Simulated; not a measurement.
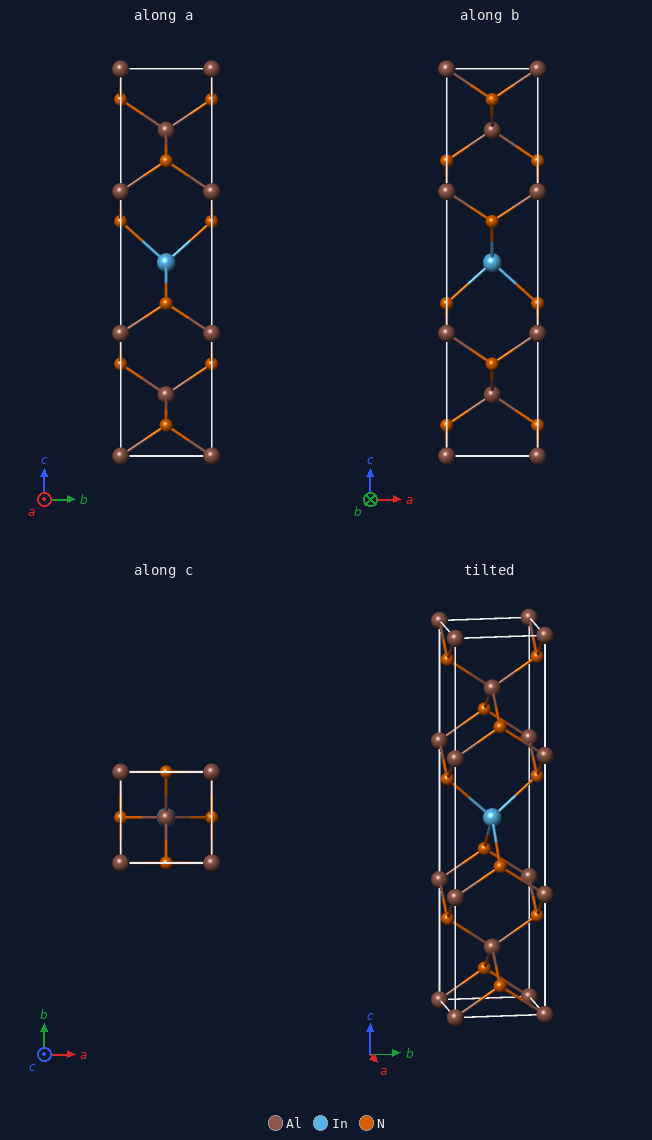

Drawn in the ball-and-stick manner and seen along the a axis, along the b axis, along the c axis and slightly off an axis. Atoms at the boundary of the conventional unit cell (the box) are drawn once for each face, edge or corner they touch.

Lattice parameters: a = 3.1848 Å, b = 3.1848 Å, c = 13.5460 Å, α = 90.000°, β = 90.000°, γ = 90.000°.

Q: Convert the drawing into a CIF with its space group and independent sites, with free fractional coordinates to two decimals.

A:
```cif
data_structure
_symmetry_space_group_name_H-M 'P -4 m 2'
_symmetry_Int_Tables_number 115
_cell_length_a 3.1848
_cell_length_b 3.1848
_cell_length_c 13.5460
_cell_angle_alpha 90.000
_cell_angle_beta 90.000
_cell_angle_gamma 90.000
_cell_volume 137.39
loop_
_atom_site_label
_atom_site_type_symbol
_atom_site_symmetry_multiplicity
_atom_site_Wyckoff_symbol
_atom_site_fract_x
_atom_site_fract_y
_atom_site_fract_z
_atom_site_occupancy
Al1 Al 2 f 0.50 0.50 0.84 1
Al2 Al 1 a 0.00 0.00 0.00 1
Al3 Al 2 e 0.00 0.00 0.32 1
In1 In 1 c 0.50 0.50 0.50 1
N1 N 2 g 0.00 0.50 0.08 1
N2 N 2 g 0.50 0.00 0.24 1
N3 N 2 g 0.00 0.50 0.39 1
```

The structure comes from a structure type filled with these elements by a generator (whether the compound takes this form wasn't checked). It is drawn as it came out of a relaxation with DFT PBE, scalar-relativistic, plane waves, PAW.

Run time: a run of the PBE cell relaxation behind this (12 atoms in its input) took 77 s on one thread of Arm Neoverse V1, with a peak memory of 0.43 GiB. The command was `dft run input.yaml --threads 1 --pin off --max-ram 2560MiB --backend cpu --events-out ev --progress --plain --runs-dir out`. The host was shared, so the time is rough. The program was a development build.
